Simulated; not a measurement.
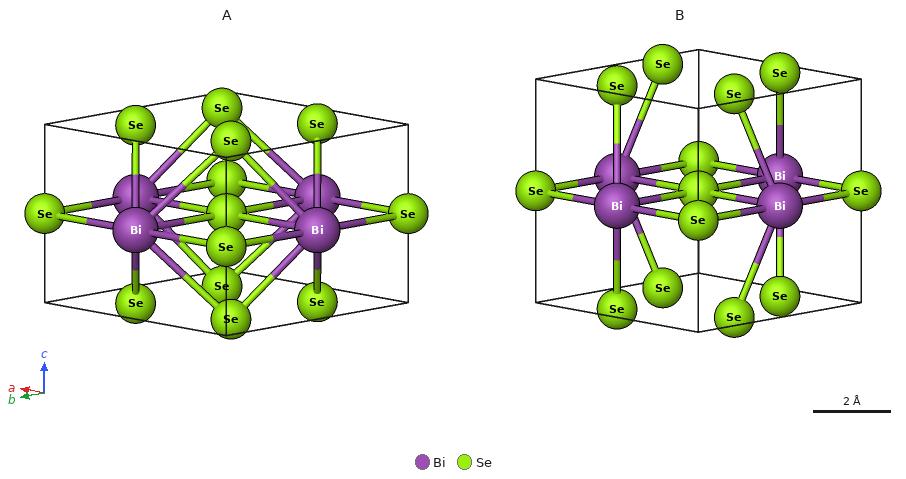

Two geometries of crystalline BiSe3 (a generated structure, set up in P4/mbm) (coarse preliminary run), drawn at one scale. One is the start of a relaxation, the other its converged end. The picture is a ball-and-stick view of the cell of the calculation, seen from a free direction.

All numbers below come from an electronic-structure code, DFT PBE, scalar-relativistic, plane waves, PAW. Settings: plane-wave cutoff 420 eV; k-point mesh 4 × 4 × 4; occupations gaussian; smearing width 0.1 eV; no spin polarisation; cell and atoms relaxed; force threshold 0.04 eV/Å; at most 70 steps.

Which geometry has the lower energy?

Structure B is the relaxed one. The largest moves relative to the cell, 0.83 Å, are those of Se atoms. Bi stays in place. The volume changes by +0.6 %, with a = b 6.709 → 6.007 Å (−10.5 %), c 4.729 → 5.933 Å (+25.4 %). Some distances before and after: Se–Se 4.506 → 2.372 Å, Bi–Se 3.435 → 4.263 Å, Se–Se 3.351 → 3.767 Å, Bi–Se 3.354 → 3.004 Å. New near contacts form, among them: Se–Se (4.51 → 2.37 Å). Among the angles between lasting bonds that change: Se–Bi–Se 92.8° → 136.4°, Bi–Se–Bi 92.8° → 136.4°. The space group stays P4/mbm (No. 127). Over 15 accepted moves (19 points after the start) the energy falls by 343 meV per atom. The largest force component goes from 0.32 to 0.0031 eV/Å. Pressure: −5.90 GPa at the start and −0.04 GPa at the end. The line search rejected the trial steps at points 9, 12 of the run, counted from 0. At 2 points the geometry stayed and the basis and grid were re-selected for the new cell (energy shift of 7.0 meV per atom at most each time). The run took 15 min on 1 thread of Arm Neoverse N1 (shared host), peak memory 0.59 GiB.
